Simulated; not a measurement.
```xyz
16
Lattice="5.9648 0.0000 0.0000 0.0000 5.9648 0.0000 0.0000 0.0000 11.8988" Properties=species:S:1:pos:R:3 pbc="T T T"
Zn    2.9824    0.0000    2.9747
Zn    0.0000    2.9824    8.9241
Zn    0.0000    2.9824    2.9747
Zn    2.9824    0.0000    8.9241
Zn    0.0000    0.0000    5.9494
Zn    2.9824    2.9824    0.0000
Cd    0.0000    0.0000    0.0000
Cd    2.9824    2.9824    5.9494
Se    4.3966    1.5681    1.5521
Se    1.4142    4.5505    7.5015
Se    1.5681    4.3966    1.5521
Se    4.5505    1.4142    7.5015
Se    1.5681    1.5681   10.3468
Se    4.5505    4.5505    4.3973
Se    1.4142    1.4142    4.3973
Se    4.3966    4.3966   10.3468
```

Space group I-42m; a generated structure, not necessarily the stable one; changed on purpose from its base cell (volume × 1.06, shape and atoms relaxed); computed pressure about −3 GPa in this cell.

Level of theory: DFT PBE, scalar-relativistic, plane waves, PAW.

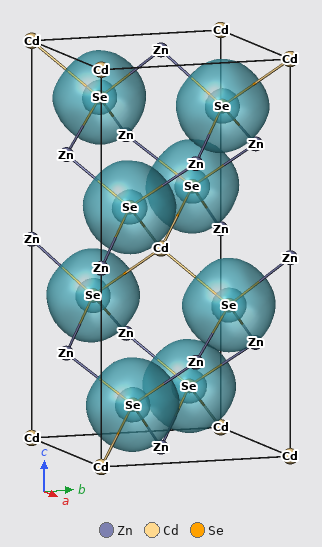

Zn₃CdSe₄. Isosurface of the electron localisation function at 0.6 (cyan), seen slightly off an axis. Core shells and regions of very low density are left out. Sticks mark near contacts.

In a PAW calculation such maps are meaningful between the atoms, not at the nuclei.

Identify the bonds, lone pairs and shells in this picture.

Answer. The ELF exceeds this value in eight regions wrapped around Se (the valence shell of each), counted in one cell of 16 atoms. Regions shared between cells count once. Profiles from the grid: Zn–Se (2.53 Å): the ELF is about 0.60 at the midpoint. Cd–Se (2.71 Å): the ELF is about 0.40 at the midpoint and 0.15 at its lowest between the atoms.

Metal or insulator at this level of theory?

Answer. It is gapped, with a Kohn–Sham gap of 0.74 eV at the computed k-points, an upper bound to the gap of this method.

Time and hardware: the PBE fixed-volume relaxation behind this (8 atoms in its input) took 2.7 min (wall time) on one thread of Intel Xeon 6975P-C (Granite Rapids), with a peak memory of 0.93 GiB. The command was `dft run input.yaml --threads 1 --pin off --max-ram 2560MiB --backend cpu --events-out ev --progress --plain --runs-dir out`. The host was shared, so the time is rough. The program was a development build.
